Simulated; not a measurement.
Band-structure calculation of CdS

System: CdS (Fm-3m, 2 atoms in the cell).
Method: DFT, r2SCAN+rVV10, plane waves, PAW, no spin polarisation.

The structure was built on a prototype by a generator. The geometry comes from this level: r2scan-rvv10. Figures and captions count atoms from 1; the log counts them from 0 in places.

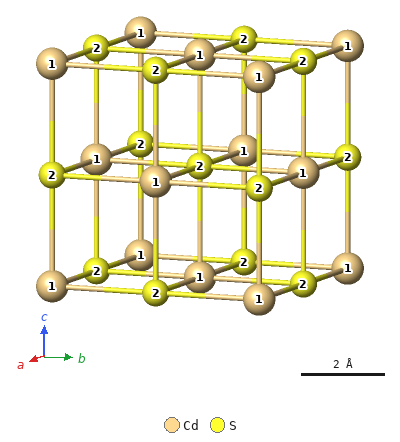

**Figure 1.** The input geometry (ball-and-stick view of the cell 4 times as large as that of the calculation, set on its symmetry axes, seen slightly off an axis; atoms are numbered from 1 in the order of the input). Near neighbours in the crystal (not all of them lie inside the picture): Cd has 6 S at 2.71 Å; S has 6 Cd at 2.71 Å.

Key numbers

- outcome: converged
- space group (tolerance 0.01 Å): Fm-3m (225)
- electrons treated: 26
- free energy: −9173.0908 eV
- Fermi energy: 10.234 eV
- band gap: 0.73 eV
- pressure: −0.02 GPa
- largest force (length of the vector): under 0.001 eV/Å
- hardware: 2 threads of Arm Neoverse N1, 24 GiB of memory available, shared host
- wall time: 6.5 s (CPU time 12 s)
- peak memory: 0.47 GiB

Input
```yaml
crystal:
  lattice:
    - [0.0, 2.7142807106, 2.7142807106]
    - [2.7142807106, 0.0, 2.7142807106]
    - [2.7142807106, 2.7142807106, 0.0]
  atoms:
    - { symbol: Cd, position: [0.0, 0.0, 0.0] }
    - { symbol: S, position: [0.5, 0.5, 0.5] }
kpoints:
  mp_grid: { grid: [10, 10, 10] }
  band_path:
    path:
      - [0.0, 0.0, 0.0]
      - [0.5, 0.0, 0.5]
      - [0.625, 0.25, 0.625]
      - [0.375, 0.375, 0.75]
      - [0.5, 0.5, 0.5]
      - [0.5, 0.25, 0.75]
    npoints: 1
hamiltonian:
  xc: r2scan
  dispersion: rvv10
scf:
  occupations: { method: fermi_dirac, width: 0.03 }
  n_extra_bands: 4
output:
  forces: true
  stress: true
  eigenvalues: true
  write_density: true
  write_potential: true
  elf: true
  volumetric_format: npy
```

Run as:
```bash
dft run input.yaml --threads 2 --pin off --max-ram 2211MiB --backend cpu --events-out ev --progress --plain --runs-dir out
```

The program's output
```
scf.n_extra_bands = 4 over 13 filled bands (N_el = 26.0): the run solves 17 bands
Engine: dft, aarch64-unknown-linux-gnu
Pseudopotentials: kind: paw
Pseudopotential: Cd, paw, valence charge 20, recommended cutoff 500 eV (meta_gga), Cd.paw
Pseudopotential: S, paw, valence charge 6, recommended cutoff 500 eV (meta_gga), S.paw
Functional definition: r2SCAN+rVV10
  parameter k0 = 0.174
  parameter k1 = 0.065
  parameter a1 = 4.9479
  exchange = r2scan_x(k0 = k0, k1 = k1, a1 = a1)
  correlation = r2scan_c + rvv10(11.95, 0.0093)
Crystal: 2 atoms, lattice volume = 39.994 Å³
Basis set: ecut = 500 eV, 965 PW (Γ), exchange–correlation on 128×128×128 points (64 copies of the dense FFT grid, shifted against one another)
Bands: 17, of which v1, the nominal top of the filled ones, is band 13 counted from 1 (12 counted from 0)
Symmetry: 48 space group operations
Space group: Fm-3m (ITA 225), of the structure as read, at distance tolerance 3.4e-5 Å
k-points: 47 of 1000
Non-local potential: Cd, projectors of the file, l = 0: 3, l = 1: 2, l = 2: 2, l = 3: 1
Non-local potential: S, projectors of the file, l = 0: 2, l = 1: 2, l = 2: 2
PAW form: soft (Blöchl's): semilocal exchange-correlation on the pseudo side does not see the compensation charge
rVV10 density: all electrons in the spheres
PAW frozen core: Cd, regenerated for the run's functional (the file was generated under x = pbe(κ = 0.804, μ = 0.2195149727645171), c = pbe(β = 0.06672455060314922))
PAW frozen core: S, regenerated for the run's functional (the file was generated under x = pbe(κ = 0.804, μ = 0.2195149727645171), c = pbe(β = 0.06672455060314922))
PAW one-centre angular grid: Cd, 590 points (default); XC on 160 Gauss nodes
PAW one-centre angular grid: S, 302 points (default); XC on 160 Gauss nodes
Initial density: superposition of atomic densities (neutral atoms: chi_scale 0, normalization atom), corrected by the library's trained network
Initial wavefunctions: pseudopotential atomic-orbital guess
Functional: x = r2scan, c = r2scan + rvv10(b = 11.95, C = 0.0093); τ floored in thin density (d = 2e-4 eV/Å³)
SCF iter   1: F=—  HF=-9173.075188 eV  |F-HF|=—  |Δ(HF+E_count)|=         —  Δρ=7.02e-3  dr2=9.11e-3  dr2_τ=1.69e-2  ethr=1.77e-3  ⟨swp⟩=5.1  Hψ=3918  notcnv=0
preconditioner: auto → none  [insulator: Δε(μ)=0.691 eV  Ē_g=13.371 eV  σ=0.030 eV  W_gap=1.00  n_scr=14 (ndim 8)  ℏωp=24.9 eV  f_vac=0.005  D(μ)=0.00/eV (n_scr^D=0)  ε∞_Penn≈4.5]
SCF iter   2: F=—  HF=-9173.089708 eV  |F-HF|=—  |Δ(HF+E_count)|=   1.45e-2  Δρ=3.68e-3  dr2=2.33e-3  dr2_τ=4.20e-4  ethr=3.50e-5  ⟨swp⟩=3.0  Hψ=1964  notcnv=0
SCF iter   3: F=—  HF=-9173.090976 eV  |F-HF|=—  |Δ(HF+E_count)|=   1.27e-3  Δρ=1.11e-3  dr2=4.91e-4  dr2_τ=1.97e-5  ethr=8.95e-6  ⟨swp⟩=2.2  Hψ=1332  notcnv=0
SCF iter   4: F=—  HF=-9173.090810 eV  |F-HF|=—  |Δ(HF+E_count)|=   1.66e-4  Δρ=9.56e-5  dr2=2.60e-6  dr2_τ=4.22e-7  ethr=1.89e-6  ⟨swp⟩=2.0  Hψ=1174  notcnv=0
SCF iter   5: F=—  HF=-9173.090811 eV  |F-HF|=—  |Δ(HF+E_count)|=   1.64e-7  Δρ=3.73e-5  dr2=4.23e-7  dr2_τ=3.91e-8  ethr=9.99e-9  ⟨swp⟩=2.0  Hψ=1222  notcnv=0
SCF iter   6: F=-9173.090811 eV  HF=-9173.090811 eV  |F-HF|=4.81e-9  |Δ(HF+E_count)|=   1.09e-7  Δρ=1.28e-5  dr2=7.05e-8  dr2_τ=4.22e-9  ethr=3.85e-10  ⟨swp⟩=9.0  Hψ=5489  notcnv=0
SCF 1 converged in 6 iterations: F = -9173.090811 eV  dr2 = 7.05e-8
  greatest PAW one-centre occupation: 1.002 electrons in one spin orbital (limit 2), on the Cd atom at site 0 (counted from 0), in its partial waves of l = 1
NSCF: frozen V_eff on 6 k-points
SCF converged after 6 iterations
Free energy (F): -9173.090811 eV
Harris-Foulkes:  -9173.090811 eV  (|F-HF|=4.81e-9)
Internal energy: -9173.090811 eV  (E = F + TS)
E sigma→0 (E₀):  -9173.090811 eV
Entropy (-TS):   -0.000000 eV (-0.000 meV/atom)
Fermi energy:    10.234493 eV
--- Per-component energies (eV) ---
  E_band       = -458.000555
  E_kinetic    = 612.484592
  E_local      = -3504.129448  (includes V_loc(G=0)·N_el)
  E_nonlocal   = 64.034951
  E_hartree    = 1627.927920
  E_xc         = -257.895739
  E_vxc        = -339.499353  (∫ρ·V_xc dr)
  E_paw        = -4716.722576  (= ΣΔE_a)
  E_vpaw       = -568.073964  (= ΣTr[D̂ρ^β])
  E_aug_tail   = 0.000006  (compensation charges beyond the density's cutoff)
  E_vtau       = 21.325979  (kinetic-family band-sum trace: ∫τ·v_τ [+ j·A + Jᵃ·Aᵃ] dr)
  E_ewald      = -2998.115980
  E_core_change = -0.674537  (= ΣΔE_core)
  E_smearing   = -0.000000  (= −TS)
  E_closure    = -0.000000  (closes the sum)
  Σ components = -9173.090811   (vs F -9173.090811, Δ=0.00e0)
--- Forces (eV/Å), atoms counted from 1 ---
  atom   1  Cd    -0.00000000     0.00000000     0.00000000
  atom   2  S      0.00000000    -0.00000000     0.00000000
  max |Σ_I F_I| component: 5.19e-30 eV/Å
--- Stress (GPa, compression-positive) ---
       -0.020043      -0.000000       0.000000
        0.000000      -0.020043      -0.000000
        0.000000       0.000000      -0.020043
  P = ⅓ Tr σ = -0.0200 GPa (-0.200 kbar)
--- Band table (eV; the first three rows and the last of 47) ---
  k-point 0: bands = ["-94.5510", "-54.7197", "-54.7197", "-54.7197", "-3.6168", "1.9151", "1.9151", "1.9151", "1.9192", "1.9192", "9.0091", "9.0091", "9.0091", "11.4703", "19.4777", "19.4777", "19.4777"]
  k-point 1: bands = ["-94.5510", "-54.7198", "-54.7197", "-54.7197", "-3.5250", "1.8834", "1.8834", "1.9047", "1.9357", "1.9357", "8.2407", "9.0799", "9.0799", "12.2378", "18.5967", "19.3836", "19.3836"]
  k-point 2: bands = ["-94.5510", "-54.7203", "-54.7198", "-54.7198", "-3.2676", "1.7939", "1.7939", "1.8686", "1.9886", "1.9886", "6.9778", "9.2702", "9.2702", "13.3999", "17.5236", "18.4591", "18.4591"]
  k-point 46: bands = ["-94.5510", "-54.7211", "-54.7208", "-54.7204", "-2.5228", "1.7845", "1.8548", "1.9849", "2.1983", "2.7748", "6.1180", "6.7808", "6.9951", "13.2995", "17.3679", "17.8074", "18.6553"]
```

File bands.tsv
```
# k_distance	band_0	band_1	band_2	band_3	band_4	band_5	band_6	band_7	band_8	band_9	band_10	band_11	band_12	band_13	band_14	band_15	band_16
# fermi_ev = 10.234493
# lock_threshold_ev = 1e-6
# [0, 0, 0] at k_distance = 0.000000
# [0.5, 0, 0.5] at k_distance = 1.157431
# [0.625, 0.25, 0.625] at k_distance = 1.566645
# [0.375, 0.375, 0.75] at k_distance = 2.275424
# [0.5, 0.5, 0.5] at k_distance = 2.984202
# [0.5, 0.25, 0.75] at k_distance = 3.802630
# levels_relative_to = fermi_ev
# free_energy_ev = -9173.090811
# largest_residual_norms_ev = 5.626e-4 4.033e-4 3.714e-4 3.985e-4 3.554e-4 2.746e-4 9.789e-4 2.774e-4 2.064e-4 3.322e-4 1.252e-3 1.515e-3 2.039e-3 2.090e-3 1.752e-3 2.147e-3 2.088e-3
0.000000	-104.785489	-64.954155	-64.954155	-64.954155	-13.851257	-8.319392	-8.319392	-8.319392	-8.315318	-8.315318	-1.225407	-1.225407	-1.225407	1.235849	9.243233	9.243233	9.243233
1.157431	-104.785433	-64.955905	-64.954924	-64.954924	-12.904292	-8.483004	-8.200994	-8.036326	-8.036326	-7.267401	-4.870401	-2.680254	-2.680254	0.327751	5.925886	10.390797	11.938275
1.566645	-104.785448	-64.955625	-64.955299	-64.954777	-12.762903	-8.439784	-8.404877	-8.187116	-8.071585	-7.589414	-4.238265	-4.015025	-1.883468	2.189334	6.645770	8.924096	9.172041
2.275424	-104.785448	-64.955625	-64.955299	-64.954777	-12.762903	-8.439784	-8.404877	-8.187116	-8.071585	-7.589414	-4.238265	-4.015025	-1.883468	2.189334	6.645770	8.924096	9.172041
2.984202	-104.785466	-64.956034	-64.954468	-64.954468	-12.645383	-8.660733	-8.660733	-8.599668	-8.103734	-8.103734	-5.404687	-0.405781	-0.405781	3.566556	5.988006	5.988006	7.331265
3.802630	-104.785473	-64.955422	-64.955422	-64.954942	-12.740593	-8.481932	-8.320050	-8.320050	-8.036227	-7.474267	-3.786334	-3.786334	-3.275985	3.523834	7.022039	7.743175	7.743175
```

File rho_z.tsv
```
# z_ang	rho[e/angstrom^3]
# format = dft-planar-average/11
# lattice	0.000000000	2.714280711	2.714280711
# lattice	2.714280711	0.000000000	2.714280711
# lattice	2.714280711	2.714280711	0.000000000
# sites	2
# site	48	0.000000000	0.000000000	0.000000000
# site	16	2.714280711	2.714280711	2.714280711
0.000000	1.649639e0
0.119955	1.590293e0
0.239911	1.426273e0
0.359866	1.194422e0
0.479822	9.415749e-1
0.599777	7.103848e-1
0.719732	5.292555e-1
0.839688	4.085917e-1
0.959643	3.430025e-1
1.079599	3.175713e-1
1.199554	3.151343e-1
1.319509	3.216038e-1
1.439465	3.281138e-1
1.559420	3.307947e-1
1.679376	3.296666e-1
1.799331	3.271253e-1
1.919286	3.258929e-1
2.039242	3.271253e-1
2.159197	3.296666e-1
2.279152	3.307947e-1
2.399108	3.281138e-1
2.519063	3.216038e-1
2.639019	3.151343e-1
2.758974	3.175713e-1
2.878929	3.430025e-1
2.998885	4.085917e-1
3.118840	5.292555e-1
3.238796	7.103848e-1
3.358751	9.415749e-1
3.478706	1.194422e0
3.598662	1.426273e0
3.718617	1.590293e0
```

File v_z.tsv
```
# z_ang	v_es[eV]	v_tot[eV]
# format = dft-planar-average/11
# xc	r2scan
# density_cutoff_ev	2500
# datasets	Cd=:simpson_from_first_knot:soft:shift=0	S=:simpson_from_first_knot:soft:shift=0
# lattice	0.000000000	2.714280711	2.714280711
# lattice	2.714280711	0.000000000	2.714280711
# lattice	2.714280711	2.714280711	0.000000000
# sites	2
# site	48	0.000000000	0.000000000	0.000000000
# site	16	2.714280711	2.714280711	2.714280711
0.000000	5.634265e0	-5.920198e0
0.119955	5.720227e0	-5.842346e0
0.239911	5.964018e0	-5.579550e0
0.359866	6.327901e0	-5.117024e0
0.479822	6.766189e0	-4.537486e0
0.599777	7.234322e0	-3.909394e0
0.719732	7.690869e0	-3.248528e0
0.839688	8.062896e0	-2.695425e0
0.959643	8.240682e0	-2.414793e0
1.079599	8.157432e0	-2.451931e0
1.199554	7.831600e0	-2.816811e0
1.319509	7.363908e0	-3.386205e0
1.439465	6.901822e0	-3.948121e0
1.559420	6.567528e0	-4.415717e0
1.679376	6.376749e0	-4.772222e0
1.799331	6.284706e0	-4.976859e0
1.919286	6.257855e0	-5.036450e0
2.039242	6.284706e0	-4.976859e0
2.159197	6.376749e0	-4.772222e0
2.279152	6.567528e0	-4.415717e0
2.399108	6.901822e0	-3.948121e0
2.519063	7.363908e0	-3.386205e0
2.639019	7.831600e0	-2.816811e0
2.758974	8.157432e0	-2.451931e0
2.878929	8.240682e0	-2.414793e0
2.998885	8.062896e0	-2.695425e0
3.118840	7.690869e0	-3.248528e0
3.238796	7.234322e0	-3.909394e0
3.358751	6.766189e0	-4.537486e0
3.478706	6.327901e0	-5.117024e0
3.598662	5.964018e0	-5.579550e0
3.718617	5.720227e0	-5.842346e0
```

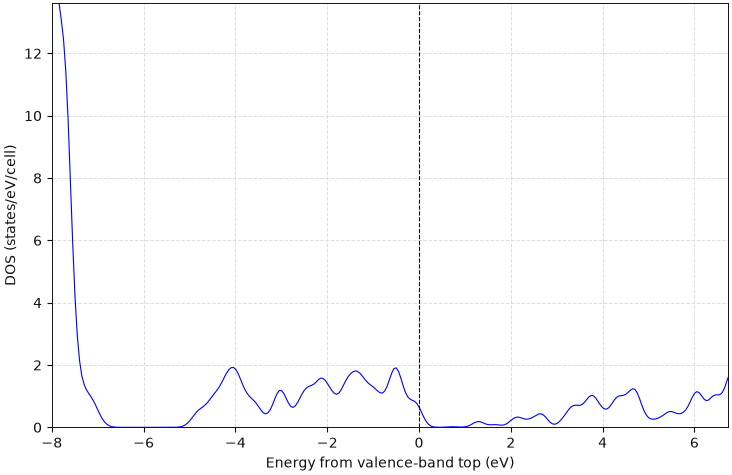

**Figure 2.** Density of states (the curve is built from the levels of the k mesh with Gaussians 0.3 eV wide, which also blur the band edges), with energies from the valence-band top. There is a gap of 0.73 eV on the k-point mesh. Small ripples come from the finite k-point mesh.

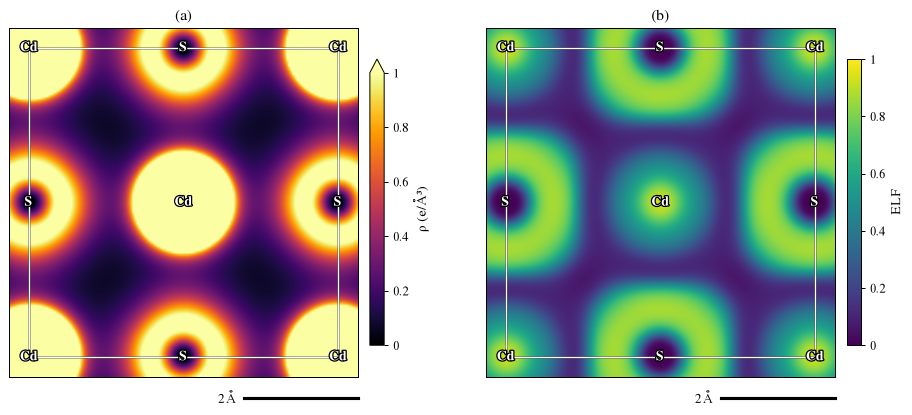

**Figure 3.** (a) valence charge density (pseudo); (b) electron localisation function on the (010) plane of the conventional cell. Atoms in the plane: Cd and S. Cd–S (2.71 Å): ρ is about 0.29 e/Å³ halfway; the ELF peaks at about 0.85 in the valence shell of S, 0.8 Å from its nucleus, and drops to about 0.10 between the two atoms. Away from the nuclei the density in this plane falls to 0.07 e/Å³ at its lowest. The strong features right at Cd lie inside the PAW spheres (semicore, d or f shells) and say nothing about bonding. The fields are those of the smooth PAW valence density.

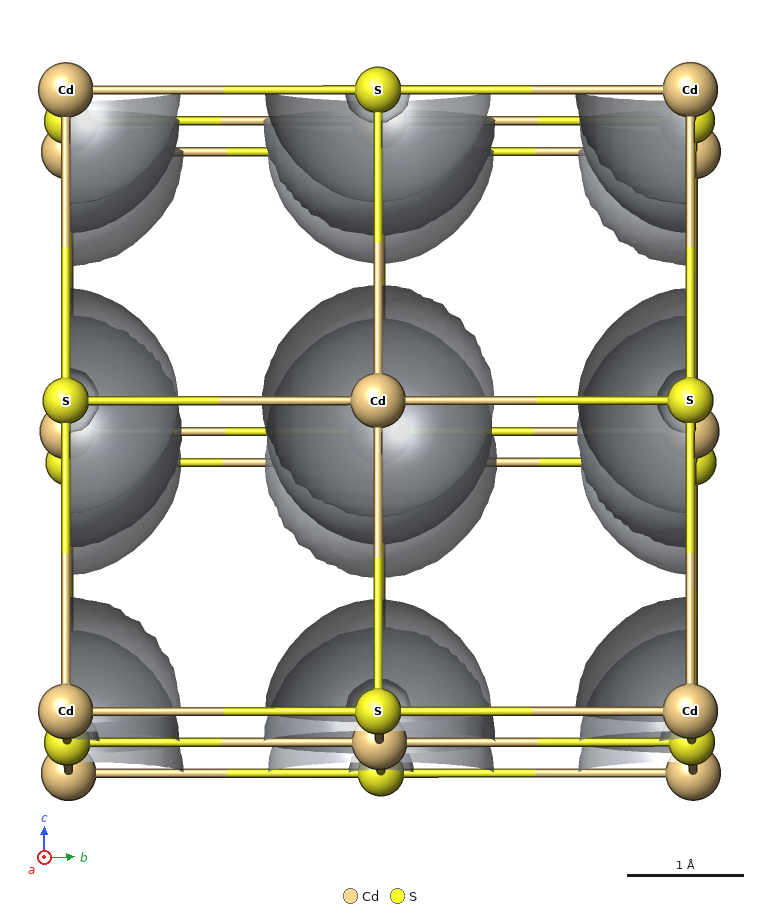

**Figure 4.** Isosurface of the valence electron density at 0.6 e/Å³ (grey), seen at an oblique angle. Sticks mark near contacts. The outline is the cell set on symmetry axes. At this value the density breaks into separate islands; it holds about 75 % of the electrons treated as valence (semicore included). It is pinched off along the Cd–S (2.71 Å) contacts. On the grid the lowest density along these lines, outside the cores, is 0.28 e/Å³ (Cd–S, 2.71 Å).
